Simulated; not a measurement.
# What a change does: band-structure calculation on C

System: C (Pm-3m, 1 atom in the cell).
Method of run 1: DFT, PBE, plane waves, PAW, no spin polarisation.

Text and figures count atoms from 1; the logs count them from 0 in places.

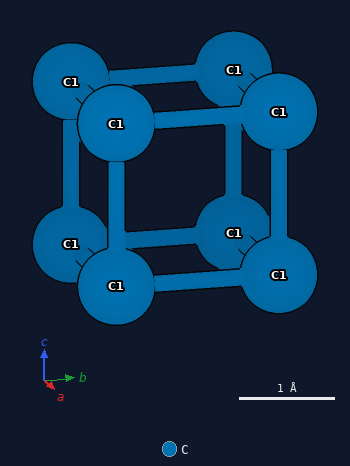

Figure 1. The structure as given in the input (ball-and-stick view of the cell of the calculation, seen slightly off an axis; atoms are numbered from 1 in the order of the input). Near neighbours in the crystal (not all of them lie inside the picture): C has 6 C at 1.78 Å.

### The input, run 1
```yaml
crystal:
  lattice:
    - [1.7755632117, 0.0, 0.0]
    - [0.0, 1.7755632117, 0.0]
    - [0.0, 0.0, 1.7755632117]
  atoms:
    - { symbol: C, position: [0.0, 0.0, 0.0] }
kpoints:
  mp_grid: { grid: [15, 15, 15], shift: [0.5, 0.5, 0.5] }
  band_path:
    path:
      - [0.0, 0.0, 0.0]
      - [0.0, 0.5, 0.0]
      - [0.5, 0.5, 0.0]
      - [0.0, 0.0, 0.0]
      - [0.5, 0.5, 0.5]
      - [0.0, 0.5, 0.0]
      - [0.5, 0.5, 0.5]
      - [0.5, 0.5, 0.0]
    npoints: 14
scf:
  occupations: { method: fermi_dirac, width: 0.03 }
hamiltonian:
  xc: pbe
  pseudopotentials: { kind: paw }
output:
  forces: true
  stress: true
  eigenvalues: true
  efg: { contact_densities: true }
  populations: true
```

Launched with:
```bash
dft run input.yaml --threads 1 --pin off --max-ram 2048MiB --backend cpu --events-out ev --progress --plain --runs-dir out
```

Hardware: 1 thread of Intel Xeon (Sapphire Rapids), 64 GiB of memory available, shared host.

### Output, shortened to warnings, some set-up lines, iterations and results (run 1)
```
Basis set: ecut = 420 eV, 93 PW (Γ), exchange–correlation on 24×24×24 points (8 copies of the dense FFT grid, shifted against one another)
Symmetry: 48 space group operations
k-points: 120 of 3375
Initial density: superposition of atomic densities (neutral atoms: chi_scale 0, normalization atom), corrected by the library's trained network
[...]
SCF iter   1: F=—  HF=-248.166738 eV  |F-HF|=—  |Δ(HF+E_count)|=         —  Δρ=7.85e-3  dr2=1.19e-3  ethr=1.77e-3  ⟨swp⟩=5.1  Hψ=5648  notcnv=0
SCF iter   2: F=—  HF=-248.166745 eV  |F-HF|=—  |Δ(HF+E_count)|=   6.68e-6  Δρ=3.58e-3  dr2=2.08e-4  ethr=2.96e-5  ⟨swp⟩=1.8  Hψ=1819  notcnv=0
SCF iter   3: F=—  HF=-248.166840 eV  |F-HF|=—  |Δ(HF+E_count)|=   9.54e-5  Δρ=3.65e-4  dr2=1.57e-6  ethr=5.19e-6  ⟨swp⟩=1.8  Hψ=883  notcnv=0
SCF iter   4: F=—  HF=-248.166839 eV  |F-HF|=—  |Δ(HF+E_count)|=   1.41e-6  Δρ=2.43e-5  dr2=1.17e-8  ethr=3.92e-8  ⟨swp⟩=2.0  Hψ=936  notcnv=0
SCF iter   5: F=-248.166839 eV  HF=-248.166839 eV  |F-HF|=4.43e-12  |Δ(HF+E_count)|=   1.04e-9  Δρ=7.08e-7  dr2=1.69e-11  ethr=2.92e-10  ⟨swp⟩=2.1  Hψ=952  notcnv=0
SCF iter   6: F=-248.166839 eV  HF=-248.166839 eV  |F-HF|=8.53e-14  |Δ(HF+E_count)|=  1.48e-11  Δρ=1.22e-7  dr2=5.90e-13  ethr=1.00e-12  ⟨swp⟩=1.2  Hψ=1915  notcnv=0
SCF 1 converged in 6 iterations: F = -248.166839 eV  dr2 = 5.90e-13
NSCF: frozen V_eff on 99 k-points
SCF converged after 6 iterations
Free energy (F): -248.166839 eV
Harris-Foulkes:  -248.166839 eV  (|F-HF|=8.53e-14)
Internal energy: -248.166109 eV  (E = F + TS)
E sigma→0 (E₀):  -248.166474 eV
Entropy (-TS):   -0.000730 eV (-0.730 meV/atom)
Fermi energy:    14.725917 eV
--- Per-component energies (eV) ---
  E_band       = 23.076174
  E_kinetic    = 87.202952
  E_local      = -37.803537  (includes V_loc(G=0)·N_el)
  E_nonlocal   = 26.742697
  E_hartree    = 5.889220
  E_xc         = -47.738549
  E_vxc        = -59.249879  (∫ρ·V_xc dr)
  E_paw        = -98.377237  (= ΣΔE_a)
  E_vpaw       = -5.594501  (= ΣTr[D̂ρ^β])
  E_aug_tail   = 0.000005  (compensation charges beyond the density's cutoff)
  E_ewald      = -184.081660
  E_smearing   = -0.000730  (= −TS)
  E_closure    = 0.000000  (closes the sum)
  Σ components = -248.166839   (vs F -248.166839, Δ=0.00e0)
--- Forces (eV/Å), atoms counted from 1 ---
  atom   1  C     -0.00000000     0.00000000     0.00000000
  max |Σ_I F_I| component: 5.91e-33 eV/Å
--- Stress (GPa, compression-positive) ---
       -3.283313       0.000000       0.000000
        0.000000      -3.283313       0.000000
        0.000000       0.000000      -3.283313
  P = ⅓ Tr σ = -3.2833 GPa (-32.833 kbar)
--- PAW observables at the nuclei: V_zz in 10²¹ V/m², potentials from the cell's mean, atoms counted from 1 ---
  atom   1  C  V_zz =    -0.000000   η = 0.0000   by run symmetry: forbidden
            electrostatic potential = -418.632798 V   contact ρ = 869.761784 e/Å³
--- Löwdin populations: 1 site ---
  site symbol       q [e]
     0      C      3.9865
  spilling = 0.003377 (of n_electrons = 4.000000)
```

The input of run 2 differs as follows (lines with − go, lines with + come):
```diff
-  mp_grid: { grid: [15, 15, 15], shift: [0.5, 0.5, 0.5] }
+  mp_grid: { grid: [15, 15, 15] }
-    npoints: 14
+    npoints: 8
-  pseudopotentials: { kind: paw }
+  pseudopotentials: { kind: all_electron, datasets: crystal }
-  populations: true
```

Predict how the results change.

The total energies belong to different models, so their difference says nothing on which is more stable or more accurate. The pressure goes from −3.28 to −0.24 GPa. The number of SCF iterations is the same. The plane waves at Γ go from 93 to 123.

### Output, shortened to warnings, some set-up lines, iterations and results (run 2)
```
Basis set: ecut = 460 eV, 123 PW (Γ), exchange–correlation on 30×30×30 points (8 copies of the dense FFT grid, shifted against one another)
Symmetry: 48 space group operations
k-points: 120 of 3375
Initial density: superposition of atomic densities (neutral atoms: chi_scale 0, normalization atom)
[...]
SCF iter   1: F=—  HF=-1034.044037 eV  |F-HF|=—  |Δ(HF+E_count)|=         —  Δρ=5.62e-2  dr2=9.24e-2  ethr=2.42e-3  ⟨swp⟩=2.7  Hψ=4388  notcnv=0
SCF iter   2: F=—  HF=-1034.077973 eV  |F-HF|=—  |Δ(HF+E_count)|=   3.39e-2  Δρ=2.69e-2  dr2=1.88e-2  ethr=2.31e-3  ⟨swp⟩=2.0  Hψ=1444  notcnv=0  defer=1
SCF iter   3: F=—  HF=-1034.100739 eV  |F-HF|=—  |Δ(HF+E_count)|=   2.28e-2  Δρ=1.45e-3  dr2=3.03e-5  ethr=7.71e-7  ⟨swp⟩=2.1  Hψ=3295  notcnv=0  defer=3
SCF iter   4: F=—  HF=-1034.100940 eV  |F-HF|=—  |Δ(HF+E_count)|=   2.01e-4  Δρ=4.86e-4  dr2=3.37e-6  ethr=7.59e-7  ⟨swp⟩=3.0  Hψ=1140  notcnv=0  defer=1
SCF iter   5: F=—  HF=-1034.100971 eV  |F-HF|=—  |Δ(HF+E_count)|=   3.05e-5  Δρ=2.37e-5  dr2=1.17e-8  ethr=8.43e-8  ⟨swp⟩=3.0  Hψ=1206  notcnv=0
SCF iter   6: F=-1034.100971 eV  HF=-1034.100971 eV  |F-HF|=1.59e-11  |Δ(HF+E_count)|=   3.02e-9  Δρ=4.89e-6  dr2=2.82e-10  ethr=2.92e-10  ⟨swp⟩=2.0  Hψ=968  notcnv=0
SCF 1 converged in 6 iterations: F = -1034.100971 eV  dr2 = 2.82e-10
  Residual-converged pass: ⟨swp⟩=2.0  Hψ=960  notcnv=0  max |occ|·‖R‖ = 3.7e-6 eV (tolerance 3.7e-6 eV)  dr2=2.81e-10  dr2_onsite=8.12e-10  max |Δocc| = 3.5e-10
NSCF: frozen V_eff on 57 k-points
SCF converged after 6 iterations
Free energy (F): -1034.100971 eV
Harris-Foulkes:  -1034.100971 eV  (|F-HF|=1.59e-11)
Internal energy: -1034.099568 eV  (E = F + TS)
E sigma→0 (E₀):  -1034.100269 eV
Entropy (-TS):   -0.001403 eV (-1.403 meV/atom)
Past the cutoff: the bands carry plane waves up to 1.75 times it, of which those up to 1.5 times it add -0.000056 eV an atom, each by itself; the spheres take 0.000049 eV an atom off the energy for waves past 1.75 times it
By the cutoff:   a pressure is off by up to 0.006 GPa (1.2 times the spheres' own share and the shells' term, over an atom's volume, and 0.004 GPa: a bound that held against runs at twice the plane waves)
Past the cutoffs: a stress includes 0.0007 GPa for waves and charges beyond them, in addition to the slope of what the spheres take
In the spheres:  the bands' charges fall short by 3.8e-8 e at most (sound up to 1e-3)
Fermi energy:    14.614317 eV
--- Per-component energies (eV) ---
  E_band       = 24.341340
  E_kinetic    = 82.734999
  E_local      = -0.508785  (includes V_loc(G=0)·N_el)
  E_nonlocal   = -4.313784
  E_hartree    = 6.029238
  E_xc         = -44.635990
  E_vxc        = -58.223736  (∫ρ·V_xc dr)
  E_paw        = -972.392078  (= ΣΔE_a)
  E_vpaw       = -90.474225  (= ΣTr[D̂ρ^β])
  E_ewald      = -184.081660
  E_smearing   = -0.001403  (= −TS)
  E_closure    = 83.068493  (closes the sum)
  Σ components = -1034.100971   (vs F -1034.100971, Δ=0.00e0)
  The terms above E_closure are by the made datasets' own strengths, without shells solved beside the bands.
--- Forces (eV/Å), atoms counted from 1 ---
  atom   1  C     -0.00000000     0.00000000     0.00000000
  max |Σ_I F_I| component: 9.24e-33 eV/Å
--- Stress (GPa, compression-positive) ---
       -0.238677       0.000000       0.000000
       -0.000000      -0.238677       0.000000
        0.000000       0.000000      -0.238677
  P = ⅓ Tr σ = -0.2387 GPa (-2.387 kbar)
--- PAW observables at the nuclei: V_zz in 10²¹ V/m², potentials from the cell's mean, atoms counted from 1 ---
  atom   1  C  V_zz =    -0.000000   η = 0.0000   by run symmetry: forbidden
            electrostatic potential = -418.752868 V   contact ρ = 870.413598 e/Å³
```

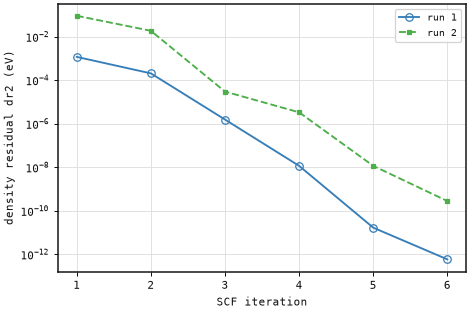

Figure 2. Convergence of the two runs: density residual dr2 against the SCF iteration. Run 1 takes 6 iterations in all, and run 2 takes 6.

### The two runs side by side

| quantity | run 1 | run 2 |
| --- | --- | --- |
| outcome | converged | converged |
| free energy per atom (eV) | −248.1668 | −1034.1010 |
| energy per atom, smearing taken to zero (eV) | −248.1665 | −1034.1003 |
| pressure (GPa) | −3.28 | −0.24 |
| largest force (eV/Å) | 0.000 | 0.000 |
| SCF iterations | 6 | 6 |
| irreducible k-points | 120 | 120 |
| plane waves at Γ | 93 | 123 |
| wall time (shared host) | 1.6 s | 5.2 s |
